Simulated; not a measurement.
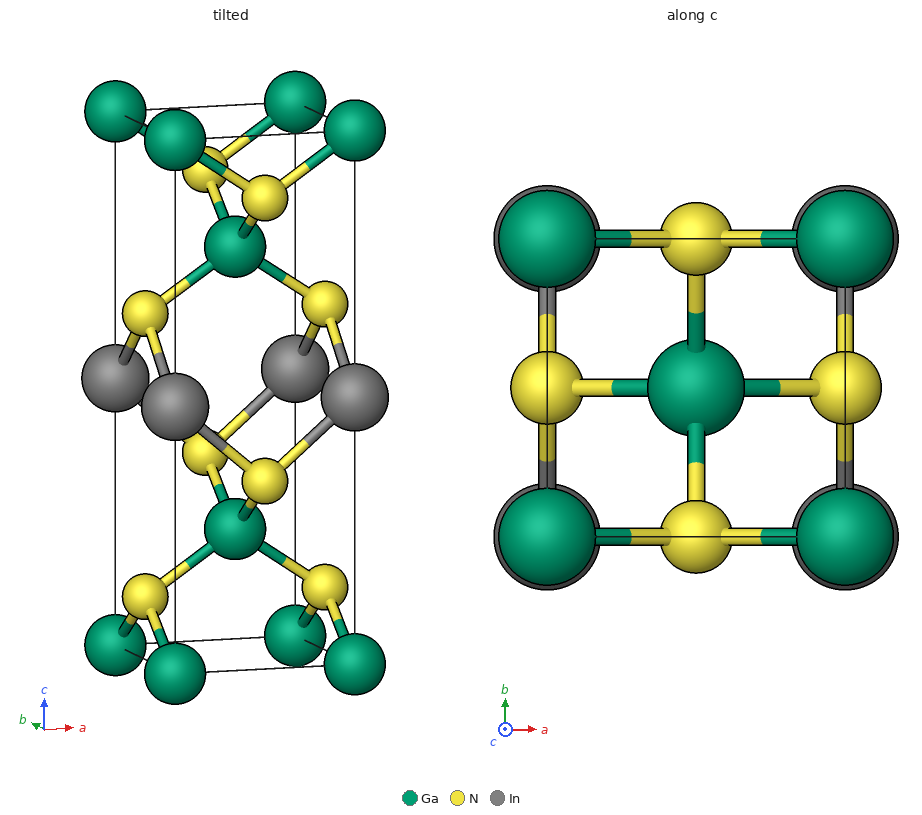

This ball-and-stick model is shown slightly off an axis and along the c axis. Atoms at the boundary of the conventional unit cell (the box) are drawn once for each face, edge or corner they touch.

InGa3N4, space group P-4m2 (No. 115), a = 3.258 Å, b = 3.258 Å, c = 9.301 Å, α = 90.00°, β = 90.00°, γ = 90.00°. The cell started as a structure type filled with these elements by a generator (whether the compound takes this form wasn't checked). Earlier steps of the study, as a rule a relaxation of our own, may have changed the cell and positions, so they can lie some per cent off the listed ones. A calculation with the program used it as input.

This one geometry was computed with an electronic-structure code (DFT, plane waves, PAW) at five levels of theory: PBE0, HSE06, PBE with spin-orbit coupling, r2SCAN and PBE. It was relaxed beforehand with r2SCAN.

Question: Which level gives the highest pressure at this volume, and what does that say about its equilibrium volume?

Answer: Highest: PBE with spin-orbit coupling (5.5 GPa) and PBE (5.5 GPa), which points to the largest equilibrium volume. Lowest, with the smallest volume: PBE0 (-0.7 GPa) and HSE06 (-0.5 GPa). Levels within 0.5 GPa of each other can't be told apart.

Question: How does the band gap change with the level of theory?

Answer: PBE with spin-orbit coupling: a gap of 0.89 eV, direct; PBE: a gap of 0.89 eV, direct; r2SCAN: a gap of 1.24 eV, direct; HSE06: a gap of 2.03 eV, direct; PBE0: a gap of 2.72 eV, direct.

Question: Collect the results in a table.

Answer:
| level | cutoff (eV) | k-mesh of the run's cell | gap (eV) | pressure (GPa) |
| --- | --- | --- | --- | --- |
| PBE0 | 420 | 4×4×2 | 2.72 | -0.7 |
| HSE06 | 420 | 4×4×2 | 2.03 | -0.5 |
| PBE with spin-orbit coupling | 420 | 8×8×4 | 0.89 | 5.5 |
| r2SCAN | 500 | 8×8×4 | 1.24 | 0.0 |
| PBE | 420 | 8×8×4 | 0.89 | 5.5 |

Gaps are taken on the k-mesh, the band path or extra points of each run.

Time and hardware: 5 timed runs behind this (inputs of 8 atoms) took 10 to 54 s of wall time each (median 44 s), on 4 threads of Arm Neoverse V1. For example: PBE band structure, 10 s; r2SCAN single point, 13 s; PBE0 single point, 54 s; HSE06 single point, 54 s. Launch command: `dft run input.yaml --threads 4 --pin off --max-ram 6451MiB --backend cpu --events-out ev --progress --plain --runs-dir out`. The times give a sense of scale, and aren't a controlled comparison. The hosts were shared, so the times are rough. The program was a development build.
